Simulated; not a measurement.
# Run report: HfTe2, geometry relaxation (part 1 of 2)

HfTe2 (P-3m1, 3 atoms in the cell), computed with DFT PBEsol, scalar-relativistic, plane waves, PAW, no spin polarisation.

The structure was built on a prototype by a generator; it need not be a known phase. Figures and captions count atoms from 1; the log counts them from 0 in places.

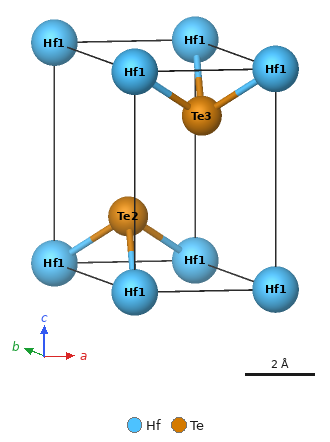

The input geometry (ball-and-stick view of the cell of the calculation, seen at an oblique angle; atoms are numbered from 1 in the order of the input). An atom can appear more than once, as a periodic image.

**Input file**
```yaml
crystal:
  lattice:
    - [4.0975442805, 0.0, 0.0]
    - [-2.0487721403, 3.5485774401, 0.0]
    - [0.0, 0.0, 6.6101893583]
  atoms:
    - { symbol: Hf, position: [0.0, 0.0, 0.0] }
    - { symbol: Te, position: [0.3333333333, 0.6666666667, 0.252] }
    - { symbol: Te, position: [0.6666666667, 0.3333333333, 0.748] }
basis:
  ecutwfc: 420
  ecutrho_ratio: 4
kpoints:
  mp_grid: { grid: [10, 10, 6] }
hamiltonian:
  xc: pbesol
scf:
  occupations: { method: gaussian, width: 0.05 }
output:
  forces: true
  stress: true
  eigenvalues: true
relax:
  f_tol: 0.01
  max_steps: 60
  cell: { stress_tol: 0.04 }
```

Launch command:
```bash
dft run input.yaml --threads 4 --pin off --max-ram 8192MiB --backend cpu --events-out ev --progress --plain --runs-dir out
```

**Output**
```
Engine: dft, aarch64-unknown-linux-gnu
Pseudopotentials: kind: paw
Pseudopotential: Hf, paw, valence charge 26, recommended cutoff 420 eV (normal), Hf.paw
Pseudopotential: Te, paw, valence charge 16, recommended cutoff 420 eV (normal), Te.paw
Functional definition: PBEsol
  exchange = pbesol_x
  correlation = pbesol_c
Crystal: 3 atoms, lattice volume = 96.115 Å³
Basis set: ecut = 420 eV, 1835 PW (Γ), exchange–correlation on 60×60×90 points (8 copies of the dense FFT grid, shifted against one another)
Bands: 35, of which v1, the nominal top of the filled ones, is band 29 counted from 1 (28 counted from 0)
Symmetry: 12 space group operations
Space group: P-3m1 (ITA 164), of the structure as read, at distance tolerance 4.6e-5 Å
k-points: 72 of 600
Non-local potential: Hf, projectors of the file, l = 0: 3, l = 1: 2, l = 2: 2, l = 3: 3
Non-local potential: Te, projectors of the file, l = 0: 2, l = 1: 2, l = 2: 2, l = 3: 2
PAW form: soft (Blöchl's): semilocal exchange-correlation on the pseudo side does not see the compensation charge
PAW frozen core: Hf, regenerated for the run's functional, and the local potential with it (the file was generated under x = pbe(κ = 0.804, μ = 0.2195149727645171), c = pbe(β = 0.06672455060314922))
PAW frozen core: Te, regenerated for the run's functional, and the local potential with it (the file was generated under x = pbe(κ = 0.804, μ = 0.2195149727645171), c = pbe(β = 0.06672455060314922))
PAW one-centre angular grid: Hf, 590 points (default); XC on 64 Gauss nodes
PAW one-centre angular grid: Te, 590 points (default); XC on 64 Gauss nodes
Initial density: superposition of atomic densities (neutral atoms: chi_scale 0, normalization atom), corrected by the library's trained network
Initial wavefunctions: pseudopotential atomic-orbital guess
Functional: x = pbesol(κ = 0.804, μ = 0.12345679012345678), c = pbesol(β = 0.046)
SCF iter   1: F=—  HF=-29403.347603 eV  |F-HF|=—  |Δ(HF+E_count)|=         —  Δρ=2.58e-3  dr2=1.13e-2  ethr=1.77e-3  ⟨swp⟩=6.1  Hψ=9859  notcnv=0
preconditioner: auto → LDOS  [metal: Δε(μ)=0.011 eV  Ē_g=11.384 eV  σ=0.050 eV  W_gap=0.12  n_scr=22 (ndim 8)  ℏωp=20.7 eV  f_vac=0.080  D(μ)=0.91/eV (n_scr^D=2)  β→1.0]
SCF iter   2: F=—  HF=-29403.347951 eV  |F-HF|=—  |Δ(HF+E_count)|=   3.48e-4  Δρ=1.66e-3  dr2=7.87e-3  ethr=1.95e-5  ⟨swp⟩=2.0  Hψ=5457  notcnv=0  defer=87
SCF iter   3: F=—  HF=-29403.345796 eV  |F-HF|=—  |Δ(HF+E_count)|=   2.16e-3  Δρ=3.49e-4  dr2=4.09e-4  ethr=1.36e-5  ⟨swp⟩=2.0  Hψ=4594  notcnv=0  defer=87
SCF iter   4: F=—  HF=-29403.345764 eV  |F-HF|=—  |Δ(HF+E_count)|=   3.21e-5  Δρ=1.33e-4  dr2=3.02e-5  ethr=7.04e-7  ⟨swp⟩=2.2  Hψ=3300  notcnv=0  defer=87
SCF iter   5: F=—  HF=-29403.345768 eV  |F-HF|=—  |Δ(HF+E_count)|=   3.93e-6  Δρ=1.54e-5  dr2=2.37e-7  ethr=5.20e-8  ⟨swp⟩=2.0  Hψ=4450  notcnv=0  defer=87
SCF iter   6: F=-29403.345768 eV  HF=-29403.345768 eV  |F-HF|=7.28e-12  |Δ(HF+E_count)|=   1.08e-7  Δρ=5.79e-6  dr2=3.53e-8  ethr=1.72e-10  ⟨swp⟩=9.4  Hψ=11052  notcnv=0
SCF 1 converged in 6 iterations: F = -29403.345768 eV  dr2 = 3.53e-8
  greatest PAW one-centre occupation: 0.998 electrons in one spin orbital (limit 2), on the Hf atom at site 0 (counted from 0), in its partial waves of l = 3
relax step   1: F+E_penalty+E_count = -29403.34576818 eV  Δ(F+E_penalty+E_count) = +0.000e0 eV  max|allowed force component| = 1.584e-1 eV/Å  Δτ_max = 0.0000 Å  P = -2.363 GPa  Ω = 96.115 Å³  (6 SCF iters, dr2 threshold 1.00e-7 eV, accepted)
Crystal: 3 atoms, lattice volume = 86.892 Å³
Basis set: ecut = 420 eV, 1715 PW (Γ), exchange–correlation on 60×60×90 points (8 copies of the dense FFT grid, shifted against one another)
Initial density: handed on by an earlier stage of this run
Initial wavefunctions: those handed on with the density
iter 1 solved again at ethr=2.21e-3 eV; its pass at ethr=3.10e-3 eV (dr2=1.28e0 eV) is discarded
SCF iter   1: F=—  HF=-29403.685563 eV  |F-HF|=—  |Δ(HF+E_count)|=         —  Δρ=1.75e-2  dr2=1.30e0  ethr=2.21e-3  ⟨swp⟩=1.0  Hψ=12813  notcnv=0
preconditioner: auto → LDOS  [metal: Δε(μ)=0.018 eV  Ē_g=11.570 eV  σ=0.050 eV  W_gap=0.20  n_scr=22 (ndim 8)  ℏωp=21.8 eV  f_vac=0.021  D(μ)=1.37/eV (n_scr^D=2)  β→1.0]
SCF iter   2: F=—  HF=-29403.682625 eV  |F-HF|=—  |Δ(HF+E_count)|=   2.94e-3  Δρ=1.69e-2  dr2=1.12e0  ethr=2.21e-3  ⟨swp⟩=3.9  Hψ=5633  notcnv=0  defer=4
SCF iter   3: F=—  HF=-29403.483043 eV  |F-HF|=—  |Δ(HF+E_count)|=   2.00e-1  Δρ=2.49e-3  dr2=1.48e-2  ethr=1.93e-3  ⟨swp⟩=2.9  Hψ=3557  notcnv=0  defer=63
SCF iter   4: F=—  HF=-29403.481967 eV  |F-HF|=—  |Δ(HF+E_count)|=   1.08e-3  Δρ=6.73e-4  dr2=3.75e-4  ethr=2.55e-5  ⟨swp⟩=2.0  Hψ=3261  notcnv=0  defer=67
SCF iter   5: F=—  HF=-29403.481856 eV  |F-HF|=—  |Δ(HF+E_count)|=   1.11e-4  Δρ=1.12e-4  dr2=1.22e-5  ethr=6.46e-7  ⟨swp⟩=2.0  Hψ=4459  notcnv=0  defer=67
SCF iter   6: F=—  HF=-29403.481865 eV  |F-HF|=—  |Δ(HF+E_count)|=   8.22e-6  Δρ=4.45e-5  dr2=1.58e-6  ethr=2.11e-8  ⟨swp⟩=2.0  Hψ=4578  notcnv=0  defer=67
SCF iter   7: F=-29403.481863 eV  HF=-29403.481863 eV  |F-HF|=2.02e-8  |Δ(HF+E_count)|=   1.72e-6  Δρ=1.31e-5  dr2=1.49e-7  ethr=5.17e-10  ⟨swp⟩=10.5  Hψ=12884  notcnv=0
SCF 2 converged in 7 iterations: F = -29403.481863 eV  dr2 = 1.49e-7
  greatest PAW one-centre occupation: 0.998 electrons in one spin orbital (limit 2), on the Te atom at site 2 (counted from 0), in its partial waves of l = 2
relax step   2: F+E_penalty+E_count = -29403.48186296 eV  Δ(F+E_penalty+E_count) = -1.361e-1 eV  max|allowed force component| = 2.864e-1 eV/Å  Δτ_max = 0.1390 Å  P = -1.431 GPa  Ω = 86.892 Å³  energy of the carried Pulay correction = +1.770e-3 eV  (7 SCF iters, dr2 threshold 3.00e-7 eV, accepted)
Crystal: 3 atoms, lattice volume = 84.854 Å³
Basis set: ecut = 420 eV, 1631 PW (Γ), exchange–correlation on 60×60×90 points (8 copies of the dense FFT grid, shifted against one another)
iter 1 solved again at ethr=1.11e-4 eV; its pass at ethr=3.10e-3 eV (dr2=6.47e-2 eV) is discarded
SCF iter   1: F=—  HF=-29403.485590 eV  |F-HF|=—  |Δ(HF+E_count)|=         —  Δρ=5.07e-3  dr2=6.42e-2  ethr=1.11e-4  ⟨swp⟩=1.8  Hψ=13088  notcnv=0
preconditioner: auto → LDOS  [metal: Δε(μ)=0.022 eV  Ē_g=11.612 eV  σ=0.050 eV  W_gap=0.24  n_scr=22 (ndim 8)  ℏωp=22.1 eV  f_vac=0.030  D(μ)=1.34/eV (n_scr^D=2)  β→1.0]
SCF iter   2: F=—  HF=-29403.477058 eV  |F-HF|=—  |Δ(HF+E_count)|=   8.53e-3  Δρ=3.20e-3  dr2=1.98e-2  ethr=1.11e-4  ⟨swp⟩=3.1  Hψ=3912  notcnv=0
SCF iter   3: F=—  HF=-29403.472957 eV  |F-HF|=—  |Δ(HF+E_count)|=   4.10e-3  Δρ=4.07e-4  dr2=1.72e-4  ethr=3.41e-5  ⟨swp⟩=2.5  Hψ=4169  notcnv=0
SCF iter   4: F=—  HF=-29403.472928 eV  |F-HF|=—  |Δ(HF+E_count)|=   2.83e-5  Δρ=2.35e-4  dr2=3.31e-5  ethr=2.97e-7  ⟨swp⟩=2.2  Hψ=4821  notcnv=0
SCF iter   5: F=—  HF=-29403.472871 eV  |F-HF|=—  |Δ(HF+E_count)|=   5.70e-5  Δρ=5.67e-5  dr2=2.41e-6  ethr=5.71e-8  ⟨swp⟩=2.1  Hψ=4611  notcnv=0
SCF iter   6: F=-29403.472871 eV  HF=-29403.472871 eV  |F-HF|=9.97e-8  |Δ(HF+E_count)|=   6.06e-7  Δρ=1.54e-5  dr2=1.43e-7  ethr=5.17e-10  ⟨swp⟩=7.6  Hψ=13251  notcnv=0
SCF 3 converged in 6 iterations: F = -29403.472871 eV  dr2 = 1.43e-7
relax step   3: F+E_penalty+E_count = -29403.47287078 eV  Δ(F+E_penalty+E_count) = +8.992e-3 eV  max|allowed force component| = 4.069e-1 eV/Å  Δτ_max = 0.0523 Å  P = +2.150 GPa  Ω = 84.854 Å³  energy of the carried Pulay correction = +2.193e-3 eV  (6 SCF iters, dr2 threshold 3.00e-7 eV, rejected (line search))
Crystal: 3 atoms, lattice volume = 86.132 Å³
Basis set: ecut = 420 eV, 1691 PW (Γ), exchange–correlation on 60×60×90 points (8 copies of the dense FFT grid, shifted against one another)
iter 1 solved again at ethr=4.56e-5 eV; its pass at ethr=3.10e-3 eV (dr2=2.64e-2 eV) is discarded
SCF iter   1: F=—  HF=-29403.497079 eV  |F-HF|=—  |Δ(HF+E_count)|=         —  Δρ=3.13e-3  dr2=2.59e-2  ethr=4.56e-5  ⟨swp⟩=1.5  Hψ=12399  notcnv=0
preconditioner: auto → LDOS  [metal: Δε(μ)=0.020 eV  Ē_g=11.516 eV  σ=0.050 eV  W_gap=0.21  n_scr=22 (ndim 8)  ℏωp=21.9 eV  f_vac=0.028  D(μ)=0.94/eV (n_scr^D=2)  β→1.0]
SCF iter   2: F=—  HF=-29403.495918 eV  |F-HF|=—  |Δ(HF+E_count)|=   1.16e-3  Δρ=2.54e-3  dr2=2.25e-2  ethr=4.46e-5  ⟨swp⟩=3.0  Hψ=3727  notcnv=0
SCF iter   3: F=—  HF=-29403.492178 eV  |F-HF|=—  |Δ(HF+E_count)|=   3.74e-3  Δρ=4.21e-4  dr2=4.34e-4  ethr=3.87e-5  ⟨swp⟩=2.0  Hψ=3306  notcnv=0
SCF iter   4: F=—  HF=-29403.492026 eV  |F-HF|=—  |Δ(HF+E_count)|=   1.52e-4  Δρ=1.78e-4  dr2=1.48e-5  ethr=7.49e-7  ⟨swp⟩=2.0  Hψ=3943  notcnv=0
SCF iter   5: F=—  HF=-29403.492008 eV  |F-HF|=—  |Δ(HF+E_count)|=   1.77e-5  Δρ=8.15e-5  dr2=7.08e-6  ethr=2.55e-8  ⟨swp⟩=2.0  Hψ=4605  notcnv=0
SCF iter   6: F=—  HF=-29403.492005 eV  |F-HF|=—  |Δ(HF+E_count)|=   2.78e-6  Δρ=2.32e-5  dr2=2.44e-7  ethr=1.22e-8  ⟨swp⟩=2.0  Hψ=4530  notcnv=0
SCF iter   7: F=—  HF=-29403.492007 eV  |F-HF|=—  |Δ(HF+E_count)|=   1.61e-6  Δρ=5.46e-6  dr2=1.87e-8  ethr=4.21e-10  ⟨swp⟩=2.0  Hψ=4475  notcnv=0
SCF iter   8: F=—  HF=-29403.492007 eV  |F-HF|=—  |Δ(HF+E_count)|=  9.17e-10  Δρ=1.18e-6  dr2=6.81e-10  ethr=3.23e-11  ⟨swp⟩=2.0  Hψ=4596  notcnv=0
SCF iter   9: F=—  HF=-29403.492007 eV  |F-HF|=—  |Δ(HF+E_count)|=  4.37e-10  Δρ=3.71e-7  dr2=6.65e-11  ethr=1.17e-12  ⟨swp⟩=2.0  Hψ=4588  notcnv=0
SCF iter  10: F=-29403.492007 eV  HF=-29403.492007 eV  |F-HF|=7.28e-12  |Δ(HF+E_count)|=  7.28e-12  Δρ=3.54e-8  dr2=1.10e-12  ethr=1.00e-12  ⟨swp⟩=6.9  Hψ=13466  notcnv=0
SCF 4 converged in 10 iterations: F = -29403.492007 eV  dr2 = 1.10e-12
relax step   4: F+E_penalty+E_count = -29403.49200707 eV  Δ(F+E_penalty+E_count) = -1.014e-2 eV  max|allowed force component| = 1.190e-2 eV/Å  Δτ_max = 0.0221 Å  P = -0.075 GPa  Ω = 86.132 Å³  energy of the carried Pulay correction = +1.926e-3 eV  (10 SCF iters, accepted)
Crystal: 3 atoms, lattice volume = 86.049 Å³
iter 1 solved again at ethr=1.68e-7 eV; its pass at ethr=3.10e-3 eV (dr2=9.77e-5 eV) is discarded
SCF iter   1: F=—  HF=-29403.492063 eV  |F-HF|=—  |Δ(HF+E_count)|=         —  Δρ=1.53e-4  dr2=9.88e-5  ethr=1.68e-7  ⟨swp⟩=2.0  Hψ=10554  notcnv=0
preconditioner: auto → LDOS  [metal: Δε(μ)=0.014 eV  Ē_g=11.533 eV  σ=0.050 eV  W_gap=0.15  n_scr=22 (ndim 8)  ℏωp=21.9 eV  f_vac=0.028  D(μ)=0.97/eV (n_scr^D=2)  β→1.0]
SCF iter   2: F=—  HF=-29403.492071 eV  |F-HF|=—  |Δ(HF+E_count)|=   8.36e-6  Δρ=1.60e-4  dr2=1.25e-4  ethr=1.68e-7  ⟨swp⟩=2.0  Hψ=2994  notcnv=0
SCF iter   3: F=—  HF=-29403.492052 eV  |F-HF|=—  |Δ(HF+E_count)|=   1.93e-5  Δρ=3.35e-5  dr2=2.50e-6  ethr=1.68e-7  ⟨swp⟩=2.3  Hψ=3463  notcnv=0
SCF iter   4: F=—  HF=-29403.492048 eV  |F-HF|=—  |Δ(HF+E_count)|=   4.24e-6  Δρ=7.79e-6  dr2=2.72e-8  ethr=4.31e-9  ⟨swp⟩=2.0  Hψ=4546  notcnv=0
SCF iter   5: F=-29403.492048 eV  HF=-29403.492048 eV  |F-HF|=1.41e-8  |Δ(HF+E_count)|=   3.74e-8  Δρ=3.45e-6  dr2=1.23e-8  ethr=2.53e-11  ⟨swp⟩=6.0  Hψ=12416  notcnv=0
SCF 5 converged in 5 iterations: F = -29403.492048 eV  dr2 = 1.23e-8
relax step   5: F+E_penalty+E_count = -29403.49204783 eV  Δ(F+E_penalty+E_count) = -4.075e-5 eV  max|allowed force component| = 1.799e-4 eV/Å  Δτ_max = 0.0004 Å  P = +0.004 GPa  Ω = 86.049 Å³  energy of the carried Pulay correction = +1.943e-3 eV  (5 SCF iters, dr2 threshold 1.47e-8 eV, accepted)
Basis set: ecut = 420 eV, 1691 PW (Γ), exchange–correlation on 54×54×90 points (8 copies of the dense FFT grid, shifted against one another)
Initial wavefunctions: pseudopotential atomic-orbital guess (no wavefunctions were taken with the density)
iter 1 solved again at ethr=3.13e-7 eV; its pass at ethr=3.10e-3 eV (dr2=1.82e-4 eV) is discarded
SCF iter   1: F=—  HF=-29403.490364 eV  |F-HF|=—  |Δ(HF+E_count)|=         —  Δρ=9.84e-5  dr2=1.14e-6  ethr=3.13e-7  ⟨swp⟩=3.7  Hψ=15613  notcnv=0
preconditioner: auto → LDOS  [metal: Δε(μ)=0.014 eV  Ē_g=11.532 eV  σ=0.050 eV  W_gap=0.15  n_scr=22 (ndim 8)  ℏωp=21.9 eV  f_vac=0.026  D(μ)=0.97/eV (n_scr^D=2)  β→1.0]
SCF iter   2: F=—  HF=-29403.490368 eV  |F-HF|=—  |Δ(HF+E_count)|=   3.99e-6  Δρ=8.12e-5  dr2=4.47e-6  ethr=1.96e-9  ⟨swp⟩=3.0  Hψ=5701  notcnv=0
SCF iter   3: F=—  HF=-29403.490360 eV  |F-HF|=—  |Δ(HF+E_count)|=   8.53e-6  Δρ=3.00e-5  dr2=1.20e-6  ethr=1.96e-9  ⟨swp⟩=3.0  Hψ=5324  notcnv=0
SCF iter   4: F=—  HF=-29403.490359 eV  |F-HF|=—  |Δ(HF+E_count)|=   6.22e-7  Δρ=4.66e-6  dr2=3.94e-8  ethr=1.96e-9  ⟨swp⟩=2.0  Hψ=4604  notcnv=0
SCF iter   5: F=—  HF=-29403.490359 eV  |F-HF|=—  |Δ(HF+E_count)|=   1.79e-8  Δρ=1.13e-6  dr2=8.87e-10  ethr=6.79e-11  ⟨swp⟩=2.0  Hψ=4604  notcnv=0
SCF iter   6: F=—  HF=-29403.490359 eV  |F-HF|=—  |Δ(HF+E_count)|=  5.09e-11  Δρ=4.13e-7  dr2=1.68e-10  ethr=1.53e-12  ⟨swp⟩=2.0  Hψ=4532  notcnv=0
SCF iter   7: F=—  HF=-29403.490359 eV  |F-HF|=—  |Δ(HF+E_count)|=  7.28e-12  Δρ=1.73e-7  dr2=3.24e-11  ethr=1.00e-12  ⟨swp⟩=1.0  Hψ=2520  notcnv=0
SCF iter   8: F=-29403.490359 eV  HF=-29403.490359 eV  |F-HF|=7.28e-12  |Δ(HF+E_count)|=  7.28e-12  Δρ=4.27e-8  dr2=1.65e-12  ethr=1.00e-12  ⟨swp⟩=6.1  Hψ=10586  notcnv=0
SCF 6 converged in 8 iterations: F = -29403.490359 eV  dr2 = 1.65e-12
relax step   6: F+E_penalty+E_count = -29403.49035900 eV  Δ(F+E_penalty+E_count) = +1.689e-3 eV  max|allowed force component| = 6.335e-4 eV/Å  Δτ_max = 0.0000 Å  P = -0.003 GPa  Ω = 86.049 Å³  stress off target by 5.81e-3 GPa  SCF on the basis re-selected at this cell (its energy is not comparable with the rows above)  (8 SCF iters)
```

The PBEsol cell relaxation behind this (3 atoms in its input) took 21 s on 4 threads of Arm Neoverse V2, with a peak memory of 0.55 GiB. The host was shared, so the time is rough. The program was a development build.
